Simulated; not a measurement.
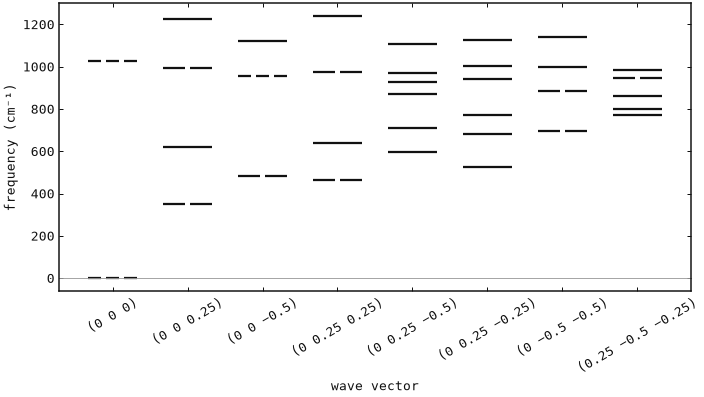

The picture above shows the phonon frequencies at several wave vectors (in fractions of the reciprocal vectors of the given cell) for BN, space group F-43m (No. 216) (cell built by us, not taken from a database). Imaginary frequencies are drawn as negative.

The given structure:
```
CELL_PARAMETERS angstrom
0.00000 1.81233 1.81233
1.81233 0.00000 1.81233
1.81233 1.81233 0.00000
ATOMIC_POSITIONS crystal
B 0.50000 0.50000 0.50000
N 0.25000 0.25000 0.25000
```

How it was computed, with an electronic-structure code: harmonic phonon frequencies at the irreducible points of a q mesh with atoms at rest in the given cell, q in fractions of the reciprocal cell vectors, no long-range term at q = 0, imaginary frequencies are negative, the first points where there are many; plane waves with PAW datasets. Level: PBE, no spin polarisation.

- wave cutoff: 420 eV
- k mesh: 12×12×12
- occupations: fixed
- pressure: 0 GPa
- phonon method: linear response
- q mesh: 4×4×4

Question: What do the frequencies say about stability?

Answer: No frequency is imaginary, so the structure is stable to these displacements at the wave vectors computed.

Question: Where does the highest mode lie?

Answer: The highest mode among the wave vectors computed lies at 1237.7 cm⁻¹, at (0 0.25 0.25) (at the zone centre itself the field of polar modes is left out).

The PBE phonon run behind this took 67 s (wall time) on one thread of Intel Xeon 6975P-C (Granite Rapids), with a peak memory of 0.78 GiB. Command: `dft run input.yaml --threads 1 --pin off --max-ram 2048MiB --backend cpu --events-out ev --progress --plain --runs-dir out`. The host was shared with other jobs. The program was a development build.
